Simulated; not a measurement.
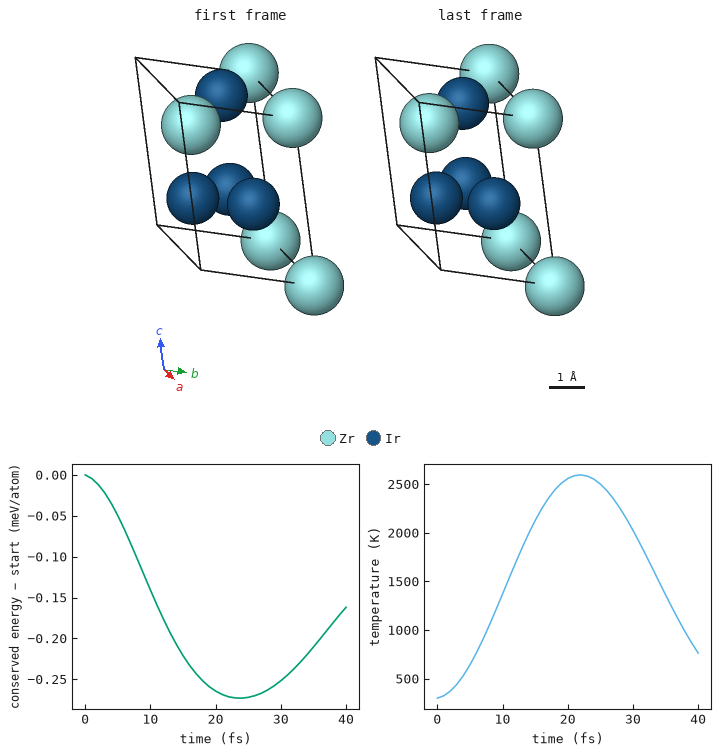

First-principles dynamics of a 6-atom cell of ZrIr2, 40 fs long. Style: spheres-only. Shown: the reduced simulation cell, slightly off an axis. Lengths and directions refer to the drawn axes.

These are results of DFT, PAW plane waves, PBE, not measurements. Run with plane-wave cutoff 420 eV; k-point mesh 4 × 4 × 4; Fermi-Dirac smearing 0.1 eV; Nosé-Hoover thermostat (NVT); set temperature 300 K; time step 1 fs.

> Check the integration.

The conserved quantity stays between −0.27 and 0 meV per atom of its start. A straight-line fit has a slope that amounts to −0.2 meV per atom over 40 fs (0.1 % of the mean kinetic energy), and the ripple about it is under 0.1 % of the kinetic energy's fluctuation. With a drift under 2 % and a ripple under 7 %, the integration is accurate. The mean temperature in the second half is 1890 K (standard deviation 623 K). That is above the set 300 K, because the structure releases potential energy faster than the thermostat removes it. The potential energy still changes at the end, so equilibrium isn't shown. The potential energy in the second half lies on average 244 meV per atom below the first frame. The first frame is far from relaxed (forces up to 11.5 eV/Å), so much of the motion is the structure settling.

Cost: 2.7 min on 2 threads of Arm Neoverse V2, on a shared host, peak memory 0.51 GiB.
